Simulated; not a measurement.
## Band-structure calculation of LuHg (part 2 of 2)

Continued. System: LuHg (slab, 8 atoms in the cell). Method: DFT PBEsol, scalar-relativistic, plane waves, PAW, no spin polarisation; cutoff 420 eV, 10×7×1 k-mesh, Gaussian smearing of 0.1 eV. It belongs to a series of runs on one base structure; here: bands of the relaxed slab.

Geometry of the input (Å; fractional positions):
```
3.5897  0.0000  0.0000
0.0000  5.0766  0.0000
0.0000  0.0000  22.6148
Lu 0.0000  0.5000  0.3319
Hg 0.5000  0.0000  0.3324
Lu 0.0000  0.0000  0.4443
Hg 0.5000  0.5000  0.4437
Lu 0.0000  0.5000  0.5557
Hg 0.5000  0.0000  0.5563
Lu 0.0000  0.0000  0.6681
Hg 0.5000  0.5000  0.6676
```

**Output, continued**
```
  k-point 1: bands = ["-110.1014", "-110.1014", "-109.9357", "-109.9357", "-58.4556", "-58.4540", "-58.4504", "-58.4501", "-58.4501", "-58.4485", "-58.3120", "-58.3120", "-58.2929", "-58.2929", "-58.2556", "-58.2556", "-51.5983", "-51.5983", "-51.2553", "-51.2498", "-22.3415", "-22.3406", "-22.2518", "-22.2515", "-22.0978", "-22.0978", "-21.9944", "-21.9741", "-21.9042", "-21.8830", "-21.8517", "-21.8363", "-2.8608", "-2.4321", "-2.3852", "-2.3428", "-2.3261", "-2.1713", "-2.1675", "-2.1113", "-2.0310", "-2.0047", "-1.9817", "-1.9814", "-1.8844", "-1.8344", "-1.7393", "-1.7307", "-1.7261", "-1.6474", "-1.5597", "-1.5457", "-1.4059", "-1.3729", "-0.3537", "-0.3449", "-0.3428", "-0.3426", "-0.3280", "-0.3270", "-0.3077", "-0.3074", "-0.3063", "-0.3050", "-0.3041", "-0.3025", "-0.2772", "-0.2771", "-0.1816", "-0.0287", "-0.0067", "0.0003", "0.0041", "0.0054", "0.0063", "0.0066", "0.0126", "0.0166", "0.0203", "0.0207", "0.0328", "0.0343", "0.0907", "0.7414", "3.4775", "3.5497", "4.7337", "5.1036", "5.5440", "5.7735", "5.8314", "5.9161", "6.3772", "6.4593", "6.8999", "7.0368", "7.3152", "7.8020", "7.8776", "8.4043", "8.5066", "8.6614", "9.1681", "9.2397", "9.2866", "9.3826", "9.5977", "9.6223", "9.6823", "10.0363", "10.6141", "10.7815", "10.9371", "11.8179", "11.8195", "11.8651", "12.0920", "12.1617", "12.2049", "13.1482", "13.1891", "13.3054", "13.3407", "13.8339", "14.3869", "14.8012", "14.8524", "14.8610", "15.5418", "15.6399", "15.9699", "16.0691"]
  k-point 2: bands = ["-110.1014", "-110.1014", "-109.9357", "-109.9357", "-58.4554", "-58.4544", "-58.4503", "-58.4502", "-58.4498", "-58.4487", "-58.3120", "-58.3120", "-58.2929", "-58.2929", "-58.2556", "-58.2555", "-51.5982", "-51.5982", "-51.2544", "-51.2506", "-22.3430", "-22.3411", "-22.2582", "-22.2559", "-22.0983", "-22.0983", "-21.9939", "-21.9855", "-21.8944", "-21.8845", "-21.8501", "-21.8394", "-2.4887", "-2.3198", "-2.3170", "-2.2955", "-2.2462", "-2.1105", "-2.0998", "-2.0351", "-1.9652", "-1.9506", "-1.9150", "-1.8647", "-1.8501", "-1.8426", "-1.7607", "-1.7246", "-1.7159", "-1.7067", "-1.5645", "-1.5475", "-1.5350", "-1.0707", "-0.3541", "-0.3467", "-0.3376", "-0.3372", "-0.3253", "-0.3247", "-0.3050", "-0.3048", "-0.3032", "-0.3022", "-0.2942", "-0.2915", "-0.2561", "-0.2561", "-0.0711", "-0.0479", "0.0036", "0.0043", "0.0085", "0.0111", "0.0117", "0.0167", "0.0169", "0.0192", "0.0255", "0.0311", "0.0416", "0.0470", "0.3315", "0.4312", "2.2691", "2.8963", "3.6094", "4.9264", "5.4413", "5.7694", "5.8835", "5.9192", "6.3170", "6.4980", "6.7462", "7.0692", "7.1298", "7.3730", "7.4070", "7.7579", "8.0356", "8.0924", "9.1372", "9.2414", "9.5474", "9.5892", "9.6180", "9.7028", "9.9132", "10.0547", "10.5604", "10.7657", "11.1556", "11.7306", "11.8386", "12.1325", "13.0835", "13.1925", "13.2332", "13.3130", "13.5552", "13.5695", "13.9476", "14.0780", "14.2821", "14.9608", "15.5553", "15.6230", "15.6780", "15.7350", "15.8020", "15.9933"]
  k-point 23: bands = ["-110.1014", "-110.1014", "-109.9356", "-109.9356", "-58.4548", "-58.4545", "-58.4542", "-58.4541", "-58.4491", "-58.4487", "-58.3117", "-58.3117", "-58.2968", "-58.2968", "-58.2553", "-58.2553", "-51.5928", "-51.5928", "-51.2475", "-51.2462", "-22.3245", "-22.3238", "-22.2729", "-22.2729", "-22.2373", "-22.2360", "-22.0305", "-22.0250", "-21.9707", "-21.9681", "-21.8690", "-21.8655", "-2.4808", "-2.4793", "-2.2648", "-2.2520", "-2.2123", "-2.1946", "-2.0773", "-2.0463", "-2.0305", "-2.0233", "-1.8746", "-1.8720", "-1.8490", "-1.8453", "-1.8192", "-1.7632", "-1.4653", "-1.3732", "-1.2961", "-1.2589", "-0.3479", "-0.3460", "-0.3436", "-0.3435", "-0.3413", "-0.3411", "-0.3174", "-0.3168", "-0.3099", "-0.3097", "-0.3036", "-0.3036", "-0.2823", "-0.2823", "-0.0503", "-0.0431", "-0.0134", "-0.0131", "-0.0130", "-0.0004", "0.0056", "0.0063", "0.0064", "0.0070", "0.0175", "0.0182", "0.0209", "0.0209", "0.7284", "0.9462", "1.2280", "1.2861", "3.1352", "3.7698", "4.3079", "4.6633", "4.7654", "4.9999", "5.9424", "6.0190", "6.2276", "6.4158", "6.4658", "6.5051", "7.0421", "7.4544", "8.2724", "8.5119", "8.5750", "8.6329", "8.7133", "8.8437", "9.2458", "9.2858", "9.9600", "10.2262", "10.4510", "11.1023", "11.1377", "11.2095", "11.2323", "11.4097", "11.9203", "11.9703", "12.1278", "12.4775", "12.6280", "12.8624", "12.8812", "12.9535", "13.4198", "13.6135", "13.6307", "13.7891", "14.0196", "14.4943", "14.6722", "14.6838", "14.9089", "14.9097"]
--- Löwdin populations: 8 sites ---
  site symbol       q [e]
     0     Lu     25.2677
     1     Hg     19.1617
     2     Lu     25.5031
     3     Hg     18.9845
     4     Lu     25.5031
     5     Hg     18.9845
     6     Lu     25.2677
     7     Hg     19.1617
  spilling = 0.012033 (of n_electrons = 180.000000)
--- Occupation matrices: 4 shells (Löwdin-built; ε = 2.00e-2, provisional) ---
  Lu0 f_4F: site group C2v (mm2)
  Lu0 f_4F -      Tr n = 6.9984  λ = 1.000 1.000 1.000 1.000 1.000 1.000 1.000  [7× z3 0.14 A1(0.29)]
  Lu2 f_4F: site group C2v (mm2)
  Lu2 f_4F -      Tr n = 6.9973  λ = 0.999 0.999 0.999 0.999 1.000 1.000 1.000  [7× z3 0.14 (T1u 0.43) A1(0.29)]
  Lu4 f_4F: site group C2v (mm2)
  Lu4 f_4F -      Tr n = 6.9973  λ = 0.999 0.999 0.999 0.999 1.000 1.000 1.000  [7× z3 0.14 (T1u 0.43) A1(0.29)]
  Lu6 f_4F: site group C2v (mm2)
  Lu6 f_4F -      Tr n = 6.9984  λ = 1.000 1.000 1.000 1.000 1.000 1.000 1.000  [7× z3 0.14 A1(0.29)]
  Tr n, λ and their labels are of the run-group-symmetrised matrices; stabiliser: 16 of 16 elements of G0×{1,Θ} (closed), max defect 2.2e-9 at τ = 4.2e-3
```

**File populations.tsv**
```
# site	symbol	l	j	q
# orbitals = lowdin
# n_electrons = 180.000000
# spilling = 0.012033
# projection_atom_Lu: [Kr 4d10] 4f14 5s2 5p6 5d1 6s2
0	Lu	0_5S	-	1.991421
0	Lu	0_6S	-	1.059277
0	Lu	1_5P	-	5.990597
0	Lu	2_5D	-	2.229688
0	Lu	3_4F	-	13.996747
1	Hg	0_5S	-	1.973156
1	Hg	0_6S	-	1.355169
1	Hg	1_5P	-	5.989989
1	Hg	2_5D	-	9.843415
2	Lu	0_5S	-	1.987210
2	Lu	0_6S	-	0.958868
2	Lu	1_5P	-	5.989396
2	Lu	2_5D	-	2.573046
2	Lu	3_4F	-	13.994546
3	Hg	0_5S	-	1.964879
3	Hg	0_6S	-	1.215335
3	Hg	1_5P	-	5.989447
3	Hg	2_5D	-	9.814864
4	Lu	0_5S	-	1.987210
4	Lu	0_6S	-	0.958868
4	Lu	1_5P	-	5.989396
4	Lu	2_5D	-	2.573046
4	Lu	3_4F	-	13.994546
5	Hg	0_5S	-	1.964880
5	Hg	0_6S	-	1.215335
5	Hg	1_5P	-	5.989447
5	Hg	2_5D	-	9.814864
6	Lu	0_5S	-	1.991421
6	Lu	0_6S	-	1.059277
6	Lu	1_5P	-	5.990597
6	Lu	2_5D	-	2.229687
6	Lu	3_4F	-	13.996747
7	Hg	0_5S	-	1.973156
7	Hg	0_6S	-	1.355169
7	Hg	1_5P	-	5.989989
7	Hg	2_5D	-	9.843415
```

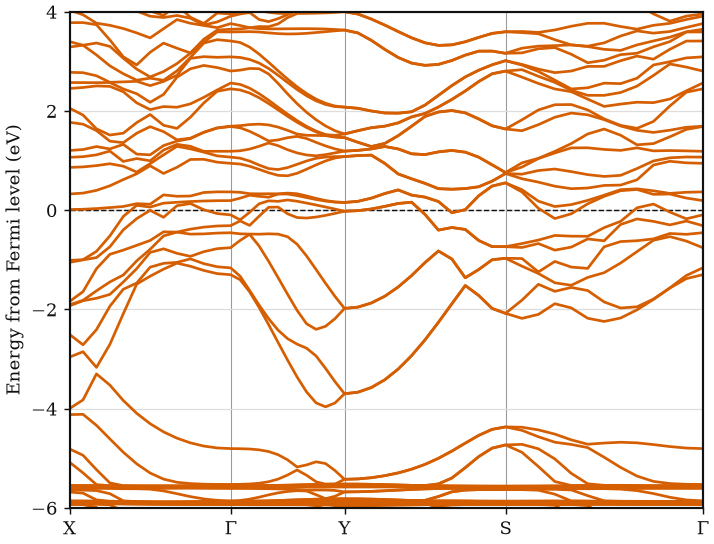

Figure 1. Band structure along X–Γ–Y–S–Γ, with energies from the Fermi level. Bands cross the Fermi level: a metal at this level of theory.

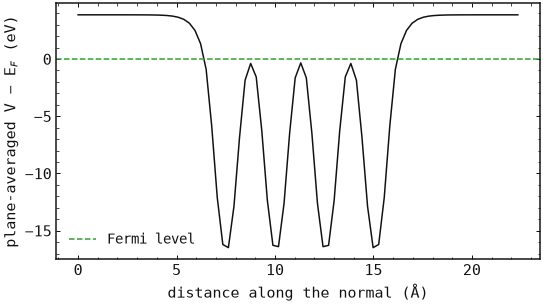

Figure 2. Plane average of the electrostatic potential energy of an electron across the cell, from the Fermi level. The vacuum level lies 3.86 eV above the Fermi level.

**Results in brief**

```json
{"quantity": "outcome", "value": "converged"}
{"quantity": "electrons treated", "value": "180"}
{"quantity": "free energy", "value": "−113119.7429 eV"}
{"quantity": "work function, top face", "value": "3.86 eV"}
{"quantity": "work function, bottom face", "value": "3.86 eV"}
{"quantity": "Fermi energy", "value": "5.583 eV"}
{"quantity": "gap on the k-point mesh", "value": "none (metallic)"}
{"quantity": "work function (upper face)", "value": "3.86 eV"}
{"quantity": "largest force (length of the vector)", "value": "0.020 eV/Å"}
{"quantity": "wall time", "value": "3.8 min (CPU time 15 min)"}
{"quantity": "peak memory", "value": "2.6 GiB"}
```

Spin–orbit coupling is left out, which matters for Hg.

Hardware: 4 threads of Arm Neoverse V1. The host was shared, and the program was a development build.
